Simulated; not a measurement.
# SnO: a failed or faulty run and its cure

System: SnO (Pm-3m, 2 atoms in the cell).
Method of the first run: DFT, PBE, plane waves, PAW, no spin polarisation.

The structure was built on a prototype by a generator. Some settings of this run were made unusual or wrong on purpose. The geometry comes from this level: r2SCAN. Text and figures count atoms from 1; the logs count them from 0 in places.

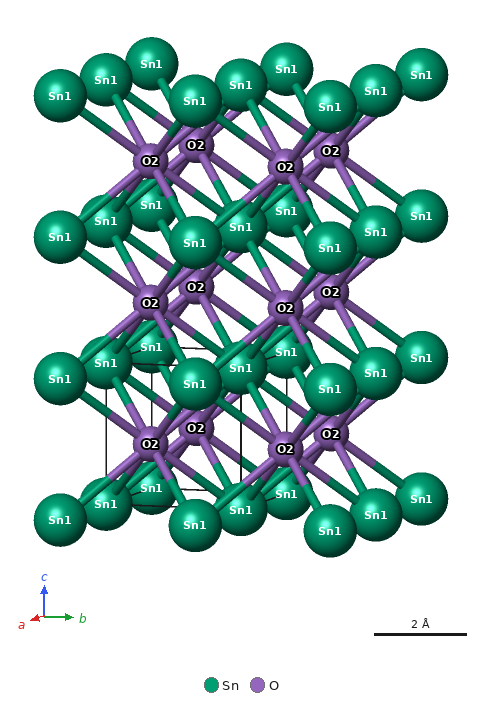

Figure 1. The structure (ball-and-stick view of the cell of the calculation, repeated 2 × 2 × 3, seen slightly off an axis; atoms are numbered from 1 in the order of the input).

**Input, the first run**
```yaml
crystal:
  lattice:
    - [3.1034067823, 0.0, 0.0]
    - [0.0, 3.1034067823, 0.0]
    - [0.0, 0.0, 3.1034067823]
  atoms:
    - { symbol: Sn, position: [0.0, 0.0, 0.0] }
    - { symbol: O, position: [0.5, 0.5, 0.5] }
kpoints:
  mp_grid: { grid: [1, 1, 8] }
hamiltonian:
  xc: pbe
scf:
  occupations: { method: fixed }
  n_extra_bands: 4
output:
  forces: true
  stress: true
  eigenvalues: true
```

Command:
```bash
dft run input.yaml --threads 4 --pin off --max-ram 3686MiB --backend cpu --events-out ev --progress --plain --runs-dir out
```

Hardware: 4 threads of an x86-64 CPU, shared host.

**Output, shortened to warnings, some set-up lines, iterations and results (the first run)**
```
Warning: crystal.symmetry: narrowed to the stabiliser of the k-point mesh — unitary ops 48 → 16; excluded 32 operations that carry a point of the 1×1×8 mesh (shift [0, 0, 0]) off the mesh (the run samples exactly the mesh kpoints.mp_grid names, as under crystal.symmetry.detect: false, and its converged state has the mesh's symmetry, not the crystal's; ε∞, the Born charges and the force constants …
Basis set: ecut = 420 eV, 587 PW (Γ), exchange–correlation on 48×48×48 points (8 copies of the dense FFT grid, shifted against one another)
Symmetry: 16 space group operations
k-points: 5 of 8
Initial density: superposition of atomic densities (neutral atoms: chi_scale 0, normalization atom), corrected by the library's trained network
[...]
SCF iter   1: F=—  HF=-6590.526417 eV  |F-HF|=—  |Δ(HF+E_count)|=         —  Δρ=8.21e-2  dr2=1.54e0  ethr=1.77e-3  ⟨swp⟩=4.2  Hψ=320  notcnv=0  defer=4
SCF iter   2: F=—  HF=-6590.307434 eV  |F-HF|=—  |Δ(HF+E_count)|=   2.19e-1  Δρ=7.07e-2  dr2=1.23e0  ethr=1.77e-3  ⟨swp⟩=3.0  Hψ=165  notcnv=0  defer=6
SCF iter   3: F=—  HF=-6590.072147 eV  |F-HF|=—  |Δ(HF+E_count)|=   2.35e-1  Δρ=2.23e-2  dr2=8.22e-2  ethr=1.77e-3  ⟨swp⟩=2.2  Hψ=147  notcnv=0  defer=5
SCF iter   4: F=—  HF=-6590.051909 eV  |F-HF|=—  |Δ(HF+E_count)|=   2.02e-2  Δρ=4.51e-3  dr2=1.74e-3  ethr=4.11e-4  ⟨swp⟩=2.2  Hψ=114  notcnv=0  defer=3
SCF iter   5: F=—  HF=-6590.052732 eV  |F-HF|=—  |Δ(HF+E_count)|=   8.24e-4  Δρ=7.23e-4  dr2=6.33e-5  ethr=8.72e-6  ⟨swp⟩=2.2  Hψ=142  notcnv=0  defer=6
SCF iter   6: F=—  HF=-6590.052774 eV  |F-HF|=—  |Δ(HF+E_count)|=   4.18e-5  Δρ=4.28e-5  dr2=3.31e-7  ethr=3.16e-7  ⟨swp⟩=2.0  Hψ=98  notcnv=0  defer=4
SCF iter   7: F=-6590.052775 eV  HF=-6590.052775 eV  |F-HF|=1.14e-9  |Δ(HF+E_count)|=   8.74e-7  Δρ=7.05e-6  dr2=1.11e-8  ethr=5.00e-10  ⟨swp⟩=7.2  Hψ=399  notcnv=0
SCF 1 converged in 7 iterations: F = -6590.052775 eV  dr2 = 1.11e-8
SCF converged after 7 iterations
Free energy (F): -6590.052775 eV
Harris-Foulkes:  -6590.052775 eV  (|F-HF|=1.14e-9)
Internal energy: -6590.052775 eV  (E = F + TS)
E sigma→0 (E₀):  -6590.052775 eV
Fermi energy:    11.086856 eV
--- Per-component energies (eV) ---
  E_band       = -45.806152
  E_kinetic    = 360.732058
  E_local      = -911.677183  (includes V_loc(G=0)·N_el)
  E_nonlocal   = 15.817293
  E_hartree    = 534.912179
  E_xc         = -456.800528
  E_vxc        = -190.803427  (∫ρ·V_xc dr)
  E_paw        = -4293.350040  (= ΣΔE_a)
  E_vpaw       = -389.697598  (= ΣTr[D̂ρ^β])
  E_aug_tail   = 0.002311  (compensation charges beyond the density's cutoff)
  E_ewald      = -1839.688863
  E_smearing   = -0.000000  (= −TS)
  E_closure    = -0.000000  (closes the sum)
  Σ components = -6590.052775   (vs F -6590.052775, Δ=0.00e0)
--- Forces (eV/Å), atoms counted from 1 ---
  atom   1  Sn     0.00000000    -0.00000000     0.00000000
  atom   2  O      0.00000000    -0.00000000     0.00000000
  max |Σ_I F_I| component: 1.10e-29 eV/Å
--- Stress (GPa, compression-positive) ---
        1.171538       0.000000       0.000000
        0.000000       1.171538       0.000000
        0.000000       0.000000     -11.498655
  P = ⅓ Tr σ = -3.0519 GPa (-30.519 kbar)
```

Question: What should be changed in this input?

Answer: Some settings of this run were drawn to be unusual or wrong. It converged; results that depend on the unusual settings are not reference values. The program warns: the k-point mesh lowers the symmetry that the run can use.

A run of the same system that converges differs from this input as follows (lines with − go, lines with + come):
```diff
-  mp_grid: { grid: [1, 1, 8] }
+  mp_grid: { grid: [6, 6, 6] }
```

**Output, shortened to warnings, some set-up lines, iterations and results (the second run)**
```
Basis set: ecut = 420 eV, 587 PW (Γ), exchange–correlation on 48×48×48 points (8 copies of the dense FFT grid, shifted against one another)
Symmetry: 48 space group operations
k-points: 20 of 216
Initial density: superposition of atomic densities (neutral atoms: chi_scale 0, normalization atom), corrected by the library's trained network
[...]
SCF iter   1: F=—  HF=-6590.153523 eV  |F-HF|=—  |Δ(HF+E_count)|=         —  Δρ=6.95e-3  dr2=1.74e-2  ethr=1.77e-3  ⟨swp⟩=4.2  Hψ=1260  notcnv=0  defer=28
SCF iter   2: F=—  HF=-6590.154938 eV  |F-HF|=—  |Δ(HF+E_count)|=   1.42e-3  Δρ=9.66e-3  dr2=2.62e-2  ethr=8.72e-5  ⟨swp⟩=2.0  Hψ=557  notcnv=0  defer=36
SCF iter   3: F=—  HF=-6590.149609 eV  |F-HF|=—  |Δ(HF+E_count)|=   5.33e-3  Δρ=7.94e-4  dr2=9.42e-5  ethr=8.72e-5  ⟨swp⟩=2.0  Hψ=380  notcnv=0  defer=32
SCF iter   4: F=—  HF=-6590.149676 eV  |F-HF|=—  |Δ(HF+E_count)|=   6.63e-5  Δρ=1.72e-4  dr2=6.64e-6  ethr=4.71e-7  ⟨swp⟩=2.2  Hψ=431  notcnv=0  defer=37
SCF iter   5: F=—  HF=-6590.149673 eV  |F-HF|=—  |Δ(HF+E_count)|=   2.98e-6  Δρ=4.28e-5  dr2=4.57e-7  ethr=3.32e-8  ⟨swp⟩=2.9  Hψ=475  notcnv=0  defer=36
SCF iter   6: F=-6590.149673 eV  HF=-6590.149673 eV  |F-HF|=6.45e-10  |Δ(HF+E_count)|=   2.42e-8  Δρ=3.98e-6  dr2=2.94e-9  ethr=5.00e-10  ⟨swp⟩=6.8  Hψ=1392  notcnv=0
SCF 1 converged in 6 iterations: F = -6590.149673 eV  dr2 = 2.94e-9
SCF converged after 6 iterations
Free energy (F): -6590.149673 eV
Harris-Foulkes:  -6590.149673 eV  (|F-HF|=6.45e-10)
Internal energy: -6590.149673 eV  (E = F + TS)
E sigma→0 (E₀):  -6590.149673 eV
Fermi energy:    11.496363 eV
--- Per-component energies (eV) ---
  E_band       = -44.957836
  E_kinetic    = 358.589000
  E_local      = -910.079133  (includes V_loc(G=0)·N_el)
  E_nonlocal   = 15.033919
  E_hartree    = 532.933156
  E_xc         = -457.811735
  E_vxc        = -191.603178  (∫ρ·V_xc dr)
  E_paw        = -4289.128339  (= ΣΔE_a)
  E_vpaw       = -382.768809  (= ΣTr[D̂ρ^β])
  E_aug_tail   = 0.002322  (compensation charges beyond the density's cutoff)
  E_ewald      = -1839.688863
  E_smearing   = -0.000000  (= −TS)
  E_closure    = 0.000000  (closes the sum)
  Σ components = -6590.149673   (vs F -6590.149673, Δ=0.00e0)
--- Forces (eV/Å), atoms counted from 1 ---
  atom   1  Sn    -0.00000000     0.00000000     0.00000000
  atom   2  O      0.00000000    -0.00000000    -0.00000000
  max |Σ_I F_I| component: 1.68e-29 eV/Å
--- Stress (GPa, compression-positive) ---
        3.260170       0.000000      -0.000000
        0.000000       3.260170       0.000000
        0.000000      -0.000000       3.260170
  P = ⅓ Tr σ = 3.2602 GPa (32.602 kbar)
```

**The two runs side by side**

```csv
quantity,the first run,the second run
outcome,converged,converged
free energy per atom (eV),−3295.0264,−3295.0748
gap on the mesh (eV),1.55,0.21
pressure (GPa),−3.05,3.26
largest force (eV/Å),0.000,0.000
SCF iterations,7,6
irreducible k-points,5,20
plane waves at Γ,587,587
```

The free energy of the second run is 48.4 meV per atom lower, which measures how much it depends on this numerical setting. The gap on the mesh goes from 1.55 to 0.21 eV. The pressure goes from −3.05 to 3.26 GPa. The SCF takes 6 iterations against 7. The irreducible k-points go from 5 to 20.

Time and hardware: of two timed runs behind this (inputs of 2 atoms), the shorter took 0.27 s of wall time and the longer 0.32 s, on 4 threads (processor not recorded). Among them: PBE single point, 0.32 s. The program was a development build.
